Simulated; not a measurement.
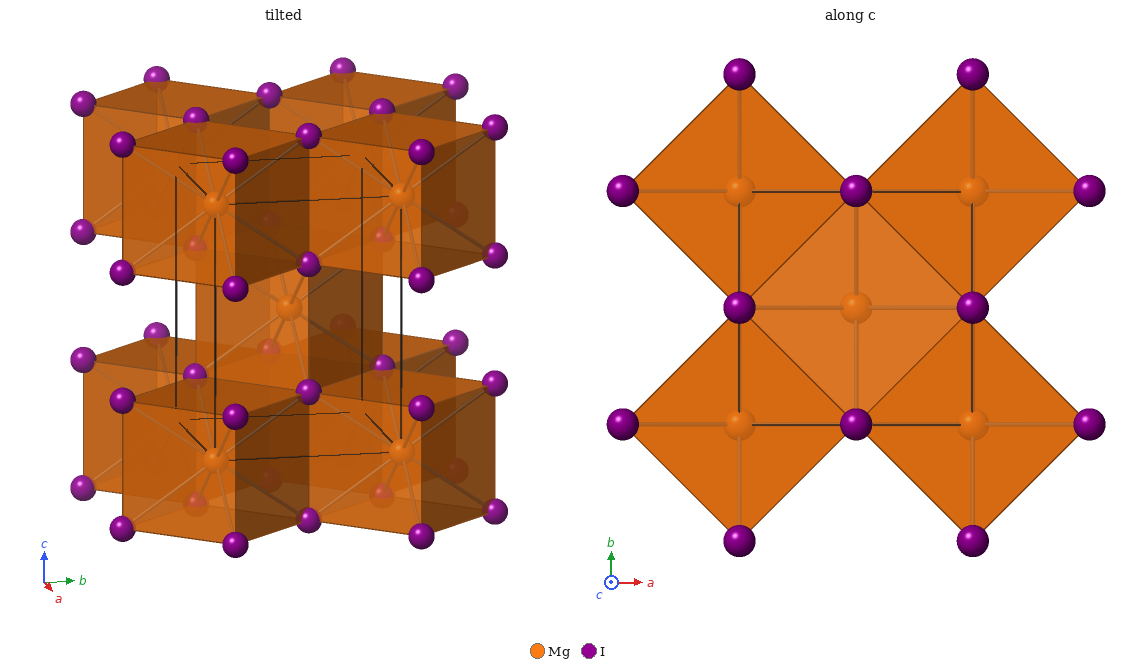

The figure gives a polyhedral picture of the atoms, viewed slightly off an axis and along the c axis. The conventional unit cell is outlined; an atom on or near a face, edge or corner is repeated at each equivalent position. Some atoms of the next cells are drawn as well.

MgI$_{2}$, space group I4/mmm (No. 139), a = 5.444 Å, b = 5.444 Å, c = 7.513 Å, α = 90.00°, β = 90.00°, γ = 90.00°. The cell started as a structure type filled with these elements by a generator (whether the compound takes this form wasn't checked). The cell was then strained or its atoms displaced on purpose. It was run through an electronic-structure code as a DFT input.

This one geometry was computed with an electronic-structure code (DFT, plane waves, PAW) at three levels of theory: r2SCAN, PBE and HSE06. It was relaxed with r2SCAN and then strained.

How does the band gap change with the level of theory?

Answer. PBE: a gap of 0.38 eV, indirect; r2SCAN: a gap of 1.09 eV, indirect; HSE06: a gap of 1.18 eV, indirect.

Collect the results in a table.

Answer.
| level | cutoff (eV) | k-mesh of the run's cell | gap (eV) | pressure (GPa) |
| --- | --- | --- | --- | --- |
| r2SCAN | 500 | 6×6×6 | 1.09 | -1.4 |
| PBE | 420 | 6×6×6 | 0.38 | -1.1 |
| HSE06 | 420 | 4×4×4 | 1.18 | -1.7 |

Gaps are taken on the k-mesh, the band path or extra points of each run.

Wall-clock times with 3 atoms in the input: PBE single point, 1.8 s; r2SCAN single point, 4.4 s; HSE06 single point, 37 s. They ran on 4 threads (processor not recorded). Each time covers all that its run computed. The program was a development build.
